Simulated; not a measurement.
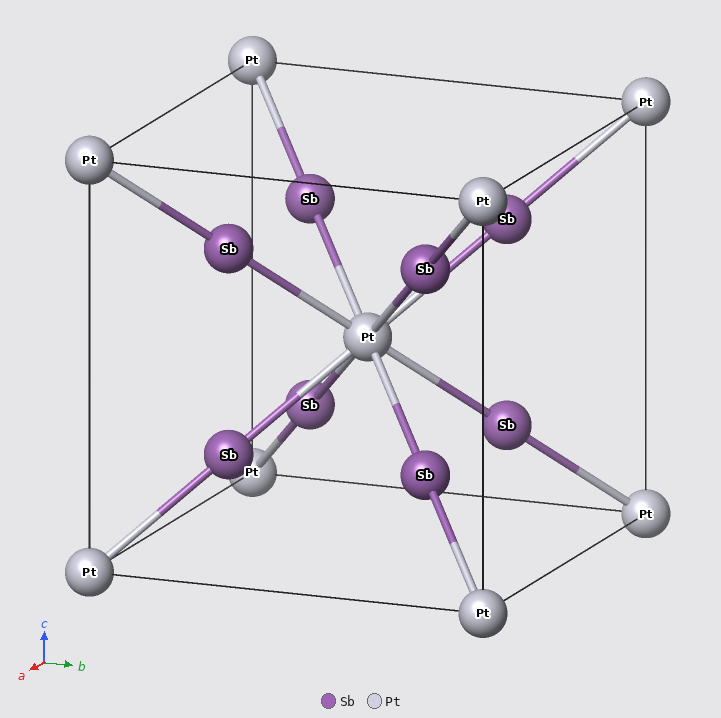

We look at a ball-and-stick model of the crystal slightly off an axis. Lines trace the edges of the conventional unit cell. Cell: a = 6.56 Å, b = 6.56 Å, c = 6.56 Å, α = 90.00°, β = 90.00°, γ = 90.00°.

The model was built from a random cell made by a generator, so it need not be a real form of the compound. Earlier steps of the study may have refined or changed the cell and positions. It went into a calculation with the program.

Q: Caption:

A: The solid is Sb4Pt. The atoms follow space group Im-3m (No. 229); the Bravais lattice is body-centred cubic. The cell has 10 atoms, namely 8 Sb, 2 Pt. Sb is coordinated by two Pt in a linear arrangement at about 2.8 Å. The Pt atoms are each bonded to eight Sb in a cubic arrangement at about 2.8 Å. The bonds build a three-dimensional framework.

Calculation details: unnamed code, DFT PBE, scalar-relativistic, plane waves, PAW; E_cut = 420 eV, k-points about 0.17 Å⁻¹ apart, Gaussian smearing of 0.1 eV, no spin polarisation.

Q: What is the electronic character?

A: No gap: in this calculation bands cross the Fermi level.

Q: What net charge does each kind of atom have (Bader)?

A: Sb +0.21 e; Pt -0.82 e.

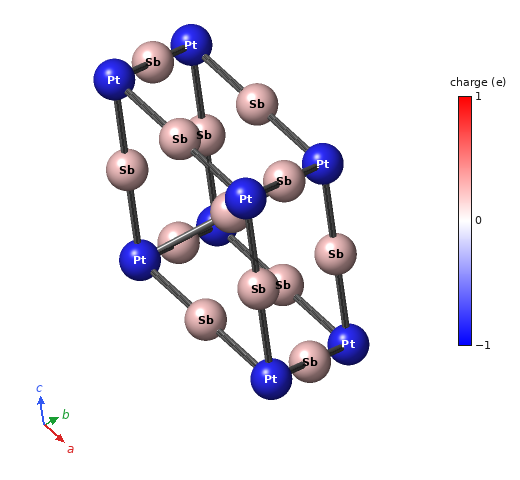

The atoms coloured by those charges. The run's cell of 5 atoms is drawn, so axes and origin can differ from the first picture.

Q: Is this an equilibrium geometry for the method given?

A: Yes. All forces vanish to within 0.01 eV/Å. The pressure is 0.0 GPa, close to zero.

The PBE single point behind this (5 atoms in its input) took 61 s of wall time on one thread of Arm Neoverse V1, with a peak memory of 0.6 GiB. The command was `dft run input.yaml --threads 1 --pin off --max-ram 2048MiB --backend cpu --events-out ev --progress --plain --runs-dir out`. The host was shared, so the time is rough. The program was a development build.
